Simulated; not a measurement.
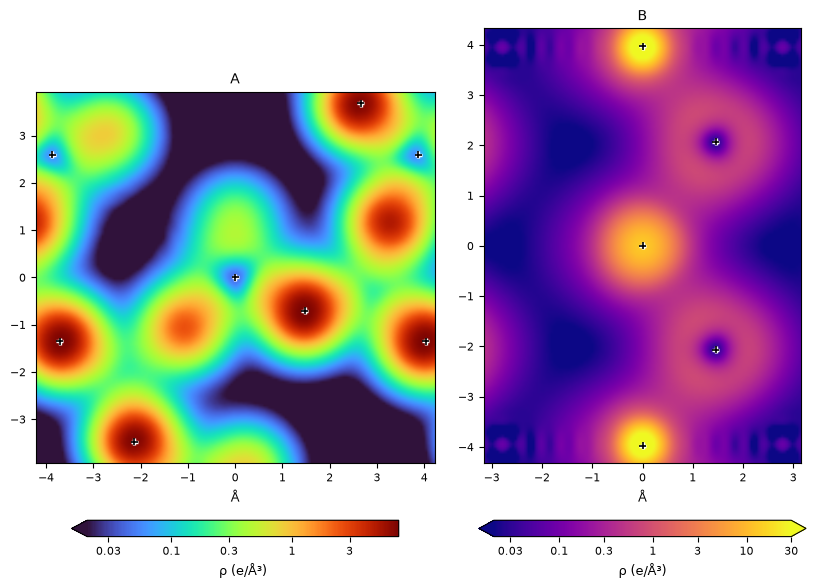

The valence electron density of 2 systems, each on a plane through atoms (crosses mark nuclei in the plane).

These are results of DFT r2SCAN, scalar-relativistic, plane waves, PAW, not measurements.

System 1: InGa₃P₄, the (11̄0) plane of the conventional cell. Space group P-43m; a structure generated by program, which may or may not match a known phase; computed pressure about −2 GPa in this cell.

System 2: SiO₂, the (111) plane of the conventional cell. Space group P4₁22; a structure generated by program, which may or may not match a known phase; not relaxed (largest force 0.4 eV/Å); computed pressure about −5 GPa in this cell.

Q: Match each panel to its system.

A: Panel A is system 2, SiO₂: the plane holds Si and O. Si–O (1.63 Å): ρ is about 1.2 e/Å³ halfway. Panel B is system 1, InGa₃P₄: the plane holds In, Ga and P. Ga–P (2.40 Å): ρ is about 0.52 e/Å³ halfway.

Run times: of two timed runs behind this (r2SCAN single point; inputs of 8 to 12 atoms), the shorter took 75 s of wall time and the longer 4.5 min, on 1 to 4 threads of Arm Neoverse V1 or Arm Neoverse V2. The hosts were shared with other jobs. The program was a development build.
